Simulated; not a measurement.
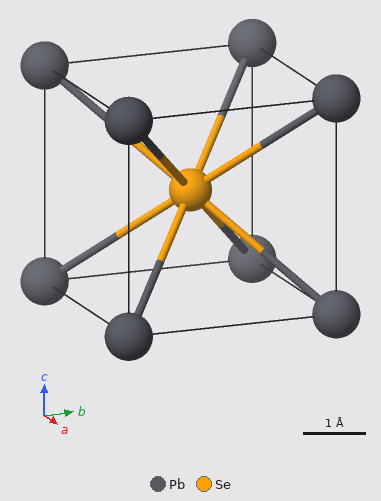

Phonons of solid PbSe (a generated structure) at a fixed volume, space group Pm-3m (No. 221), at the zone centre. A ball-and-stick model of the cell of the calculation, seen slightly off an axis.

Computed with DFT PBEsol, scalar-relativistic, plane waves, PAW. Set-up: plane-wave cutoff 420 eV; k-point mesh 12 × 12 × 12; occupations fermi dirac; smearing width 0.15 eV; no spin polarisation.

The frequencies depend somewhat on the k-mesh and the smearing.

**List the optical modes.**

The calculation's cell holds 2 atoms, so there are 3 optical modes, in 1 level. The optical modes span T₁u. The lowest is so near zero that its sign isn't certain.

```
level  symmetry  frequency (cm⁻¹)         activity
    1       T₁u                10  infrared-active
```

The crystal is a metal, so free carriers screen the infrared response.

The displacement patterns (one member of each degenerate set):

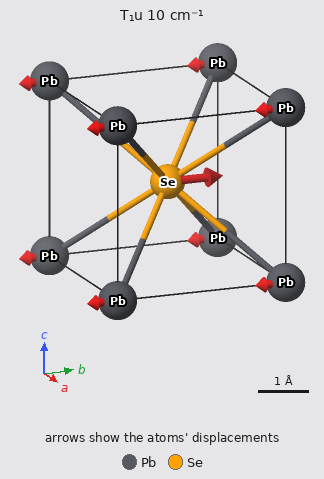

Time and hardware: the PBEsol phonon run behind this took 1.7 min of wall time on one thread (processor not recorded). Launch command: `dft run input.yaml --threads 1 --pin off --max-ram 1228MiB --backend cpu --events-out ev --progress --plain --runs-dir out`. The program was a development build.
